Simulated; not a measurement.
# Ir: single-point calculation (part 2 of 2)

The same run, continued: Ir (slab, 6 atoms in the cell); DFT, PBE, all-electron LAPW, scalar-relativistic, no spin polarisation; 7×8×1 k-mesh, Fermi–Dirac smearing of 0.08 eV.

Geometry of the input (Å; fractional positions):
```
4.7609  0.0000  0.0000
0.0000  4.4542  0.0000
0.0000  0.0000  18.7487
Ir 0.3333  0.7500  0.4267
Ir 0.6667  0.2500  0.4267
Ir 0.8333  0.7500  0.5000
Ir 0.1667  0.2500  0.5000
Ir 0.3333  0.7500  0.5733
Ir 0.6667  0.2500  0.5733
```

**Output, continued**
```
  k-point 2: bands = ["-282.5908", "-282.5908", "-282.5867", "-282.5867", "-282.5353", "-282.5353", "-282.5243", "-282.5243", "-282.4725", "-282.4725", "-281.8767", "-281.8767", "-281.8767", "-281.8767", "-281.8702", "-281.8702", "-281.8702", "-281.8702", "-281.8277", "-281.8277", "-281.8277", "-281.8277", "-281.7875", "-281.7875", "-281.7875", "-281.7875", "-281.7822", "-281.7822", "-281.7822", "-281.7822", "-89.7880", "-89.7733", "-89.1037", "-89.0953", "-89.0905", "-89.0814", "-54.2720", "-54.2708", "-54.2701", "-54.2689", "-54.2246", "-54.2244", "-54.2219", "-54.2209", "-54.1681", "-54.1676", "-54.1584", "-54.1571", "-54.1386", "-54.1377", "-53.5582", "-53.5579", "-53.5559", "-53.5557", "-53.5541", "-53.5540", "-53.5528", "-53.5527", "-53.4913", "-53.4904", "-53.4901", "-53.4892", "-53.4883", "-53.4877", "-53.4863", "-53.4858", "-53.4747", "-53.4746", "-53.4734", "-53.4733", "-53.4580", "-53.4576", "-53.4575", "-53.4571", "-53.4503", "-53.4498", "-53.4494", "-53.4489", "-46.8708", "-46.8537", "-46.7125", "-46.6185", "-46.4340", "-46.4076", "-46.0853", "-46.0774", "-46.0597", "-46.0538", "-45.9936", "-45.9646", "-45.9310", "-45.8665", "-45.8619", "-45.8600", "-45.8060", "-45.7811", "-5.1246", "-3.3286", "-2.6973", "-2.1026", "-2.0387", "-1.9907", "-1.7133", "-1.6462", "-1.1438", "-0.9583", "-0.7838", "-0.7229", "-0.1829", "-0.1166", "0.3306", "0.3596", "0.3620", "0.5427", "0.9998", "1.6077", "1.6371", "1.7526", "2.0729", "2.2329", "2.3126", "2.6677", "2.7362", "2.8021", "2.9064", "3.1272", "3.1432", "3.3358", "3.6767", "5.0060", "6.3901", "6.9191", "7.3022", "7.9469", "8.2526", "9.5069", "9.5808", "9.5909", "9.8436", "10.6633", "11.5025", "11.6404", "11.8960", "11.9161", "12.1968", "12.5031", "13.0116", "13.1916"]
  k-point 19: bands = ["-282.5908", "-282.5908", "-282.5867", "-282.5867", "-282.5353", "-282.5353", "-282.5243", "-282.5243", "-282.4725", "-282.4725", "-281.8767", "-281.8767", "-281.8767", "-281.8767", "-281.8702", "-281.8702", "-281.8702", "-281.8702", "-281.8277", "-281.8277", "-281.8277", "-281.8277", "-281.7875", "-281.7875", "-281.7875", "-281.7875", "-281.7822", "-281.7822", "-281.7822", "-281.7822", "-89.7803", "-89.7803", "-89.0975", "-89.0975", "-89.0883", "-89.0883", "-54.2712", "-54.2712", "-54.2696", "-54.2696", "-54.2245", "-54.2245", "-54.2214", "-54.2214", "-54.1679", "-54.1679", "-54.1577", "-54.1577", "-54.1381", "-54.1381", "-53.5571", "-53.5571", "-53.5569", "-53.5569", "-53.5534", "-53.5534", "-53.5533", "-53.5533", "-53.4907", "-53.4907", "-53.4898", "-53.4898", "-53.4880", "-53.4880", "-53.4860", "-53.4860", "-53.4747", "-53.4747", "-53.4733", "-53.4733", "-53.4579", "-53.4579", "-53.4573", "-53.4573", "-53.4498", "-53.4498", "-53.4493", "-53.4493", "-46.8648", "-46.8648", "-46.6330", "-46.6330", "-46.4653", "-46.4653", "-46.0995", "-46.0995", "-46.0151", "-46.0151", "-45.9731", "-45.9731", "-45.9026", "-45.9026", "-45.8752", "-45.8752", "-45.7907", "-45.7907", "-3.5908", "-3.5908", "-2.5775", "-2.5775", "-2.3957", "-2.3957", "-1.8551", "-1.8551", "-1.0618", "-1.0618", "-0.5600", "-0.5600", "-0.1772", "-0.1772", "0.3787", "0.3787", "0.8275", "0.8275", "1.4008", "1.4008", "1.6630", "1.6630", "2.4551", "2.4551", "2.6974", "2.6974", "3.1175", "3.1175", "3.1319", "3.1319", "3.4283", "3.4283", "4.1167", "4.1167", "4.6239", "4.6239", "6.6032", "6.6032", "7.1830", "7.1830", "10.2524", "10.2524", "10.4837", "10.4837", "11.0634", "11.0634", "11.4633", "11.4633", "11.8812", "11.8812", "12.4592", "12.4592"]
--- Löwdin populations: 6 sites ---
  site symbol       q [e]
     0     Ir     76.8792
     1     Ir     76.8792
     2     Ir     76.7809
     3     Ir     76.7809
     4     Ir     76.8792
     5     Ir     76.8792
  spilling = 0.001994 (of n_electrons = 462.000000)
```

**File dos.tsv**
```
# E-E_F[eV]	g_bin_mean(E)[states/eV]	N(E)
# format = dft-dos/2
# fermi_ev = 2.758775
# fermi_mp_grid = 7 8 1
# fermi_mp_shift = 0 0 0
# tetrahedron_fermi_ev = 2.738183
# g_bin_mean(E): the states in a bin one row spacing wide, centred on E, divided by that spacing. States that the method places at a single energy (under output.dos.method: tetrahedron, those of a tetrahedron whose four corners have one energy) are counted whole in the row whose bin holds that energy (on the edge of two bins, in the lower row). The sum of g_bin_mean over a run of rows, times the row spacing, is the number of states from half a spacing under the first of them to half a spacing over the last (a plain sum, not the trapezoid rule).
-14.000000	0.000000e0	1.920000e2
-13.800000	0.000000e0	1.920000e2
-13.600000	0.000000e0	1.920000e2
-13.400000	0.000000e0	1.920000e2
-13.200000	0.000000e0	1.920000e2
-13.000000	0.000000e0	1.920000e2
-12.800000	0.000000e0	1.920000e2
-12.600000	0.000000e0	1.920000e2
-12.400000	0.000000e0	1.920000e2
-12.200000	0.000000e0	1.920000e2
-12.000000	0.000000e0	1.920000e2
-11.800000	0.000000e0	1.920000e2
-11.600000	0.000000e0	1.920000e2
-11.400000	0.000000e0	1.920000e2
-11.200000	0.000000e0	1.920000e2
-11.000000	0.000000e0	1.920000e2
-10.800000	0.000000e0	1.920000e2
-10.600000	0.000000e0	1.920000e2
-10.400000	0.000000e0	1.920000e2
-10.200000	0.000000e0	1.920000e2
-10.000000	0.000000e0	1.920000e2
-9.800000	0.000000e0	1.920000e2
-9.600000	0.000000e0	1.920000e2
-9.400000	0.000000e0	1.920000e2
-9.200000	0.000000e0	1.920000e2
-9.000000	0.000000e0	1.920000e2
-8.800000	0.000000e0	1.920000e2
-8.600000	0.000000e0	1.920000e2
-8.400000	4.948192e-1	1.920221e2
-8.200000	7.264795e-1	1.921771e2
-8.000000	7.899989e-1	1.923191e2
-7.800000	8.402332e-1	1.924888e2
-7.600000	8.638419e-1	1.926551e2
-7.400000	9.373365e-1	1.928342e2
-7.200000	1.408194e0	1.930363e2
-7.000000	1.138997e0	1.933305e2
-6.800000	1.048313e0	1.935457e2
-6.600000	1.033323e0	1.937515e2
-6.400000	1.389159e0	1.939670e2
-6.200000	3.447516e0	1.945711e2
-6.000000	5.816093e0	1.955436e2
-5.800000	1.810564e0	1.960799e2
-5.600000	6.808517e0	1.970191e2
-5.400000	7.528512e0	1.986548e2
-5.200000	8.383431e0	1.997831e2
-5.000000	6.499523e0	2.015714e2
-4.800000	4.538982e0	2.026995e2
-4.600000	6.432250e0	2.038206e2
-4.400000	8.865695e0	2.052276e2
-4.200000	8.949567e0	2.069580e2
-4.000000	8.795458e0	2.088061e2
-3.800000	8.819295e0	2.104115e2
-3.600000	8.342878e0	2.122238e2
-3.400000	1.045520e1	2.144522e2
-3.200000	5.296982e0	2.155505e2
-3.000000	1.086599e1	2.172670e2
-2.800000	7.864890e0	2.194220e2
-2.600000	7.363130e0	2.207785e2
-2.400000	1.210344e1	2.228843e2
-2.200000	8.107717e0	2.246051e2
-2.000000	8.607989e0	2.264275e2
-1.800000	8.411698e0	2.279929e2
-1.600000	6.065156e0	2.298028e2
-1.400000	7.923225e0	2.308707e2
-1.200000	9.002708e0	2.326190e2
-1.000000	1.030897e1	2.346418e2
-0.800000	1.103821e1	2.365721e2
-0.600000	8.572071e0	2.389064e2
-0.400000	1.104413e1	2.404909e2
-0.200000	1.623017e1	2.433041e2
0.000000	9.911621e0	2.462253e2
0.200000	1.521418e1	2.482741e2
0.400000	1.449025e1	2.520962e2
0.600000	6.812796e0	2.535997e2
0.800000	5.433946e0	2.549854e2
1.000000	4.565037e0	2.558232e2
1.200000	4.055233e0	2.567349e2
1.400000	3.137756e0	2.574121e2
1.600000	2.430204e0	2.579520e2
1.800000	1.873106e0	2.584501e2
2.000000	2.587253e0	2.587814e2
2.200000	3.759905e0	2.594769e2
2.400000	2.318650e0	2.601471e2
2.600000	1.060614e0	2.604156e2
2.800000	3.004819e0	2.606948e2
3.000000	3.759890e0	2.615951e2
3.200000	1.999794e0	2.621090e2
3.400000	1.483322e0	2.624285e2
3.600000	1.845470e0	2.627391e2
3.800000	2.518430e0	2.631648e2
4.000000	2.048016e0	2.636488e2
4.200000	2.792258e0	2.640796e2
4.400000	3.493554e0	2.648154e2
4.600000	2.075615e0	2.653211e2
4.800000	3.199448e0	2.658072e2
5.000000	3.796206e0	2.665443e2
5.200000	4.024663e0	2.673024e2
5.400000	3.944864e0	2.681523e2
5.600000	3.218233e0	2.688446e2
5.800000	3.373931e0	2.695097e2
6.000000	4.328974e0	2.701636e2
6.200000	2.964998e0	2.710312e2
6.400000	3.806562e0	2.716663e2
6.600000	4.394542e0	2.724351e2
6.800000	4.358726e0	2.733554e2
7.000000	5.598549e0	2.744071e2
7.200000	6.530720e0	2.754795e2
7.400000	6.033518e0	2.770015e2
7.600000	4.386765e0	2.778739e2
7.800000	4.983313e0	2.788201e2
8.000000	5.144819e0	2.797496e2
```

**File populations.tsv**
```
# site	symbol	l	j	q
# orbitals = lowdin
# n_electrons = 462.000000
# spilling = 0.001994
# projection_atom_Ir: 1s2 2s2 2p6 3s2 3p6 3d10 4s2 4p6 4d10 4f14 5s2 5p6 5d7 6s2
0	Ir	0_1S	-	2.000000
0	Ir	0_2S	-	1.999996
0	Ir	0_3S	-	1.999945
0	Ir	0_4S	-	1.999445
0	Ir	0_5S	-	1.991717
0	Ir	0_6S	-	1.006476
0	Ir	1_2P	-	6.000000
0	Ir	1_3P	-	5.999999
0	Ir	1_4P	-	5.999969
0	Ir	1_5P	-	5.995909
0	Ir	2_3D	-	10.000000
0	Ir	2_4D	-	9.999992
0	Ir	2_5D	-	7.885804
0	Ir	3_4F	-	13.999977
1	Ir	0_1S	-	2.000000
1	Ir	0_2S	-	1.999996
1	Ir	0_3S	-	1.999945
1	Ir	0_4S	-	1.999445
1	Ir	0_5S	-	1.991717
1	Ir	0_6S	-	1.006476
1	Ir	1_2P	-	6.000000
1	Ir	1_3P	-	5.999999
1	Ir	1_4P	-	5.999969
1	Ir	1_5P	-	5.995909
1	Ir	2_3D	-	10.000000
1	Ir	2_4D	-	9.999992
1	Ir	2_5D	-	7.885804
1	Ir	3_4F	-	13.999977
2	Ir	0_1S	-	2.000000
2	Ir	0_2S	-	1.999993
2	Ir	0_3S	-	1.999907
2	Ir	0_4S	-	1.999069
2	Ir	0_5S	-	1.985950
2	Ir	0_6S	-	0.992865
2	Ir	1_2P	-	6.000000
2	Ir	1_3P	-	6.000000
2	Ir	1_4P	-	5.999980
2	Ir	1_5P	-	5.997723
2	Ir	2_3D	-	10.000000
2	Ir	2_4D	-	9.999985
2	Ir	2_5D	-	7.805415
2	Ir	3_4F	-	13.999981
3	Ir	0_1S	-	2.000000
3	Ir	0_2S	-	1.999993
3	Ir	0_3S	-	1.999907
3	Ir	0_4S	-	1.999069
3	Ir	0_5S	-	1.985950
3	Ir	0_6S	-	0.992865
3	Ir	1_2P	-	6.000000
3	Ir	1_3P	-	6.000000
3	Ir	1_4P	-	5.999980
3	Ir	1_5P	-	5.997723
3	Ir	2_3D	-	10.000000
3	Ir	2_4D	-	9.999985
3	Ir	2_5D	-	7.805415
3	Ir	3_4F	-	13.999981
4	Ir	0_1S	-	2.000000
4	Ir	0_2S	-	1.999996
4	Ir	0_3S	-	1.999945
4	Ir	0_4S	-	1.999445
4	Ir	0_5S	-	1.991717
4	Ir	0_6S	-	1.006476
4	Ir	1_2P	-	6.000000
4	Ir	1_3P	-	5.999999
4	Ir	1_4P	-	5.999969
4	Ir	1_5P	-	5.995909
4	Ir	2_3D	-	10.000000
4	Ir	2_4D	-	9.999992
4	Ir	2_5D	-	7.885804
4	Ir	3_4F	-	13.999977
5	Ir	0_1S	-	2.000000
5	Ir	0_2S	-	1.999996
5	Ir	0_3S	-	1.999945
5	Ir	0_4S	-	1.999445
5	Ir	0_5S	-	1.991717
5	Ir	0_6S	-	1.006476
5	Ir	1_2P	-	6.000000
5	Ir	1_3P	-	5.999999
5	Ir	1_4P	-	5.999969
5	Ir	1_5P	-	5.995909
5	Ir	2_3D	-	10.000000
5	Ir	2_4D	-	9.999992
5	Ir	2_5D	-	7.885804
5	Ir	3_4F	-	13.999977
```

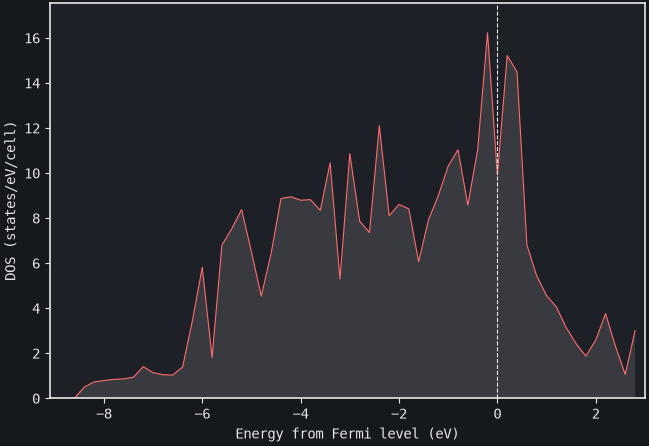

Density of states, with energies from the Fermi level. There are states at the Fermi level: a metal at this level of theory.

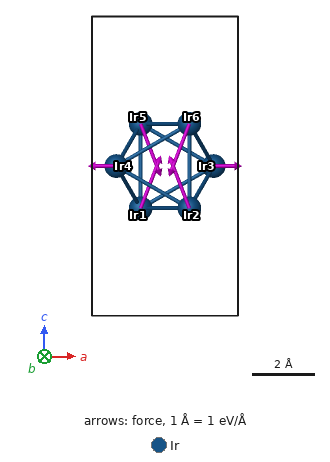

Forces on the atoms as pink arrows (ball-and-stick view of the cell of the calculation, with the vacuum cut short, along the b axis; atoms are numbered from 1 in the order of the input). The largest act on Ir1, Ir2, Ir5, Ir6 (1.84 eV/Å); Ir3, Ir4 (0.93 eV/Å). The geometry is not a stationary point of this energy.

**Summary**

```csv
quantity,value
outcome,converged
electrons in bands,246
free energy,−2910147.2772 eV
Fermi energy,2.759 eV
electronic character,metal
largest force (length of the vector),1.844 eV/Å
hardware,"2 threads of Intel Xeon (Granite Rapids), 32 GiB of memory available, shared host"
wall time,2.8 min (CPU time 5.6 min)
peak memory,1.8 GiB
```

Spin–orbit coupling is left out, which matters for Ir.
